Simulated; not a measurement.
**ZrO2: a failed or faulty run and its cure**

System: ZrO2 (3 atoms in the cell).
Method of run 1: DFT, r2SCAN, plane waves, PAW, no spin polarisation.

The structure was built on a prototype by a generator; it need not be a known phase. Some settings of this run were made unusual or wrong on purpose. Text and figures count atoms from 1; the logs count them from 0 in places.

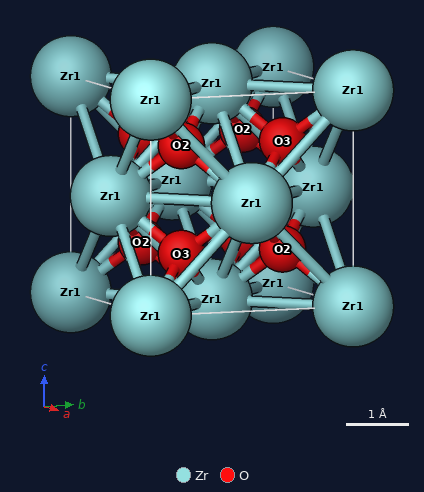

The structure (ball-and-stick view of the cell 4 times as large as that of the calculation, set on its symmetry axes, seen slightly off an axis; atoms are numbered from 1 in the order of the input). An atom can appear more than once, as a periodic image.

Input file, run 1:
```yaml
crystal:
  lattice:
    - [0.0, 1.78125028, 1.78125028]
    - [1.78125028, 0.0, 1.78125028]
    - [1.78125028, 1.78125028, 0.0]
  atoms:
    - { symbol: Zr, position: [0.0, 0.0, 0.0] }
    - { symbol: O, position: [0.25, 0.25, 0.25] }
    - { symbol: O, position: [0.75, 0.75, 0.75] }
basis:
  ecutwfc: 500
  ecutrho_ratio: 4
kpoints:
  mp_grid: { grid: [8, 8, 8] }
hamiltonian:
  xc: r2scan
scf:
  occupations: { method: gaussian, width: 0.05 }
  max_iter: 60
output:
  forces: true
  stress: true
```

Command:
```bash
dft run input.yaml --threads 4 --pin off --max-ram 7168MiB --backend cpu --events-out ev --progress --plain --runs-dir out
```

Hardware: 4 threads of Arm Neoverse V2, 24 GiB of memory available, shared host.

Output, shortened to warnings, some set-up lines, iterations and results (run 1):
```
Basis set: ecut = 500 eV, 283 PW (Γ), exchange–correlation on 80×80×80 points (64 copies of the dense FFT grid, shifted against one another)
Symmetry: 48 space group operations
k-points: 29 of 512
Initial density: superposition of atomic densities (neutral atoms: chi_scale 0, normalization atom), corrected by the library's trained network
[...]
SCF iter   1: F=—  HF=-5274.949613 eV  |F-HF|=—  |Δ(HF+E_count)|=         —  Δρ=2.39e-1  dr2=2.91e0  dr2_τ=6.45e0  ethr=1.77e-3  ⟨swp⟩=7.3  Hψ=3068  notcnv=0
SCF iter   2: F=—  HF=-5275.011105 eV  |F-HF|=—  |Δ(HF+E_count)|=   6.15e-2  Δρ=1.10e-1  dr2=4.72e-1  dr2_τ=1.12e-1  ethr=1.77e-3  ⟨swp⟩=3.0  Hψ=1276  notcnv=0
SCF iter   3: F=—  HF=-5275.230446 eV  |F-HF|=—  |Δ(HF+E_count)|=   2.19e-1  Δρ=1.52e-2  dr2=7.94e-3  dr2_τ=3.81e-3  ethr=1.77e-3  ⟨swp⟩=2.9  Hψ=841  notcnv=0
SCF iter   4: F=—  HF=-5275.239324 eV  |F-HF|=—  |Δ(HF+E_count)|=   8.88e-3  Δρ=2.17e-3  dr2=1.83e-4  dr2_τ=4.80e-5  ethr=3.31e-5  ⟨swp⟩=2.8  Hψ=959  notcnv=0
SCF iter   5: F=—  HF=-5275.239333 eV  |F-HF|=—  |Δ(HF+E_count)|=   9.40e-6  Δρ=6.32e-4  dr2=2.11e-5  dr2_τ=5.88e-6  ethr=7.62e-7  ⟨swp⟩=2.4  Hψ=816  notcnv=0
SCF iter   6: F=—  HF=-5275.239329 eV  |F-HF|=—  |Δ(HF+E_count)|=   4.40e-6  Δρ=1.39e-4  dr2=9.74e-7  dr2_τ=4.86e-7  ethr=8.78e-8  ⟨swp⟩=2.1  Hψ=775  notcnv=0
SCF iter   7: F=-5275.239329 eV  HF=-5275.239329 eV  |F-HF|=1.02e-8  |Δ(HF+E_count)|=   1.69e-7  Δρ=2.56e-5  dr2=3.01e-8  dr2_τ=7.53e-9  ethr=4.17e-10  ⟨swp⟩=6.1  Hψ=2060  …
SCF 1 converged in 7 iterations: F = -5275.239329 eV  dr2 = 3.01e-8
SCF converged after 7 iterations
Free energy (F): -5275.239329 eV
Harris-Foulkes:  -5275.239329 eV  (|F-HF|=1.02e-8)
Internal energy: -5275.239329 eV  (E = F + TS)
E sigma→0 (E₀):  -5275.239329 eV
Fermi energy:    44.633287 eV
--- Per-component energies (eV) ---
  E_band       = 558.089676
  E_kinetic    = 907.513982
  E_local      = -262.304579  (includes V_loc(G=0)·N_el)
  E_nonlocal   = 180.761312
  E_hartree    = 181.366687
  E_xc         = -347.169071
  E_vxc        = -489.094054  (∫ρ·V_xc dr)
  E_paw        = -3308.386212  (= ΣΔE_a)
  E_vpaw       = -171.078047  (= ΣTr[D̂ρ^β])
  E_aug_tail   = 0.002287  (compensation charges beyond the density's cutoff)
  E_vtau       = 29.551019  (kinetic-family band-sum trace: ∫τ·v_τ [+ j·A + Jᵃ·Aᵃ] dr)
  E_ewald      = -2626.795112
  E_core_change = -0.228623  (= ΣΔE_core)
  E_smearing   = -0.000000  (= −TS)
  E_closure    = 0.000000  (closes the sum)
  Σ components = -5275.239329   (vs F -5275.239329, Δ=0.00e0)
--- Forces (eV/Å), atoms counted from 1 ---
  atom   1  Zr    -0.00000000     0.00000000    -0.00000000
  atom   2  O      0.00000000     0.00000000    -0.00000000
  atom   3  O      0.00000000     0.00000000    -0.00000000
  max |Σ_I F_I| component: 4.63e-17 eV/Å
--- Stress (GPa, compression-positive) ---
     2220.600165       0.000000       0.000000
        0.000000    2220.600165       0.000000
       -0.000000       0.000000    2220.600165
  P = ⅓ Tr σ = 2220.6002 GPa (22206.002 kbar)
```

Diagnose this run and give a change of the input that cures it.

This input holds a deliberate fault: a lattice far too small (`crystal.lattice`). The atoms are squeezed together and the pressure is enormous. The run converged all the same; its numbers are those of the faulty input and shouldn't be used.

A run of the same system that converges differs from this input as follows (lines with − go, lines with + come):
```diff
-    - [0.0, 1.78125028, 1.78125028]
-    - [1.78125028, 0.0, 1.78125028]
-    - [1.78125028, 1.78125028, 0.0]
+    - [0.0, 2.5579039287, 2.5579039287]
+    - [2.5579039287, 0.0, 2.5579039287]
+    - [2.5579039287, 2.5579039287, 0.0]
-  max_iter: 60
+  eigenvalues: true
```

Output, shortened to warnings, some set-up lines, iterations and results (run 2):
```
Basis set: ecut = 500 eV, 869 PW (Γ), exchange–correlation on 108×108×108 points (64 copies of the dense FFT grid, shifted against one another)
Symmetry: 48 space group operations
k-points: 29 of 512
Initial density: superposition of atomic densities (neutral atoms: chi_scale 0, normalization atom), corrected by the library's trained network
[...]
SCF iter   1: F=—  HF=-5337.990718 eV  |F-HF|=—  |Δ(HF+E_count)|=         —  Δρ=1.64e-2  dr2=1.12e-1  dr2_τ=1.87e-1  ethr=1.77e-3  ⟨swp⟩=5.8  Hψ=2261  notcnv=0
SCF iter   2: F=—  HF=-5338.059852 eV  |F-HF|=—  |Δ(HF+E_count)|=   6.91e-2  Δρ=1.25e-2  dr2=3.07e-2  dr2_τ=1.10e-2  ethr=4.67e-4  ⟨swp⟩=2.7  Hψ=1060  notcnv=0
SCF iter   3: F=—  HF=-5338.052678 eV  |F-HF|=—  |Δ(HF+E_count)|=   7.17e-3  Δρ=3.32e-3  dr2=1.67e-3  dr2_τ=2.26e-4  ethr=1.28e-4  ⟨swp⟩=2.0  Hψ=778  notcnv=0
SCF iter   4: F=—  HF=-5338.053028 eV  |F-HF|=—  |Δ(HF+E_count)|=   3.50e-4  Δρ=8.07e-4  dr2=8.59e-5  dr2_τ=2.03e-5  ethr=6.95e-6  ⟨swp⟩=3.0  Hψ=823  notcnv=0
SCF iter   5: F=—  HF=-5338.053039 eV  |F-HF|=—  |Δ(HF+E_count)|=   1.05e-5  Δρ=9.23e-5  dr2=8.74e-7  dr2_τ=2.31e-7  ethr=3.58e-7  ⟨swp⟩=2.0  Hψ=637  notcnv=0
SCF iter   6: F=-5338.053040 eV  HF=-5338.053040 eV  |F-HF|=9.81e-9  |Δ(HF+E_count)|=   1.28e-6  Δρ=1.31e-5  dr2=1.77e-8  dr2_τ=7.91e-9  ethr=4.17e-10  ⟨swp⟩=6.5  Hψ=2300  …
SCF 1 converged in 6 iterations: F = -5338.053040 eV  dr2 = 1.77e-8
SCF converged after 6 iterations
Free energy (F): -5338.053040 eV
Harris-Foulkes:  -5338.053040 eV  (|F-HF|=9.81e-9)
Internal energy: -5338.053040 eV  (E = F + TS)
E sigma→0 (E₀):  -5338.053040 eV
Fermi energy:    13.512733 eV
--- Per-component energies (eV) ---
  E_band       = -86.339737
  E_kinetic    = 687.948635
  E_local      = -1151.282984  (includes V_loc(G=0)·N_el)
  E_nonlocal   = 169.212306
  E_hartree    = 380.216517
  E_xc         = -305.360441
  E_vxc        = -425.927237  (∫ρ·V_xc dr)
  E_paw        = -3289.336424  (= ΣΔE_a)
  E_vpaw       = -152.526648  (= ΣTr[D̂ρ^β])
  E_aug_tail   = 0.002081  (compensation charges beyond the density's cutoff)
  E_vtau       = 25.799722  (kinetic-family band-sum trace: ∫τ·v_τ [+ j·A + Jᵃ·Aᵃ] dr)
  E_ewald      = -1829.224107
  E_core_change = -0.228623  (= ΣΔE_core)
  E_smearing   = -0.000000  (= −TS)
  E_closure    = -0.000000  (closes the sum)
  Σ components = -5338.053040   (vs F -5338.053040, Δ=0.00e0)
--- Forces (eV/Å), atoms counted from 1 ---
  atom   1  Zr    -0.00000000    -0.00000000     0.00000000
  atom   2  O     -0.00000000     0.00000000    -0.00000000
  atom   3  O      0.00000000     0.00000000    -0.00000000
  max |Σ_I F_I| component: 4.63e-18 eV/Å
--- Stress (GPa, compression-positive) ---
       -3.873485      -0.000000       0.000000
       -0.000000      -3.873485      -0.000000
       -0.000000      -0.000000      -3.873485
  P = ⅓ Tr σ = -3.8735 GPa (-38.735 kbar)
```

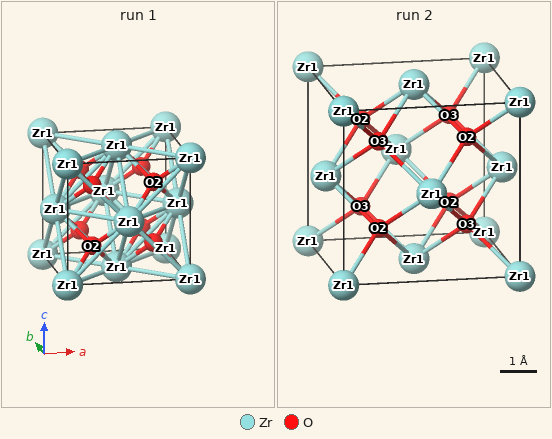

The two input geometries at one scale (ball-and-stick view of the cell 4 times as large as that of the calculation, set on its symmetry axes, seen slightly off an axis). The atoms keep their places relative to the cell (all moves are under 0.005 Å). Cell: a = b = c 3.563 → 5.116 Å (+43.6 %). Volume +196.1 %. Among the contacts that change: Zr1–Zr1 2.519 → 3.617 Å, Zr1–O2 1.543 → 2.215 Å.

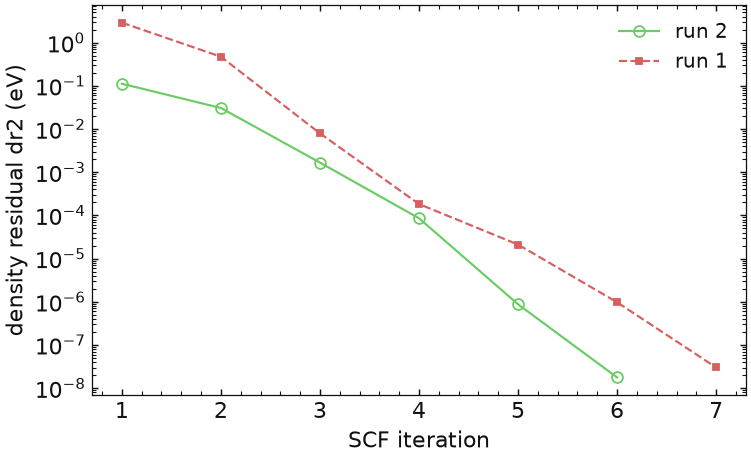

Convergence of the two runs: density residual dr2 against the SCF iteration. Run 2 takes 6 iterations in all, and run 1 takes 7.

The two runs side by side:

```tsv
quantity	run 1	run 2
outcome	converged	converged
free energy per atom (eV)	−1758.4131	−1779.3510
gap on the mesh (eV)	–	3.84
pressure (GPa)	2220.60	−3.87
volume per atom (Å³)	3.77	11.16
largest force (eV/Å)	0.000	0.000
SCF iterations	7	6
irreducible k-points	29	29
plane waves at Γ	283	869
```

With the same functional and potentials, run 2 lies 20937.9 meV per atom lower. The pressure goes from 2220.60 to −3.87 GPa. The volume per atom goes from 3.77 to 11.16 Å³. The SCF takes 6 iterations against 7. The plane waves at Γ go from 283 to 869.

Time and hardware: of two timed runs behind this (inputs of 3 atoms), the shorter took 0.48 s of wall time and the longer 0.77 s, on 4 threads of Arm Neoverse V2. For example: r2SCAN single point, 0.77 s. The machines were shared with other jobs. The program was a development build.
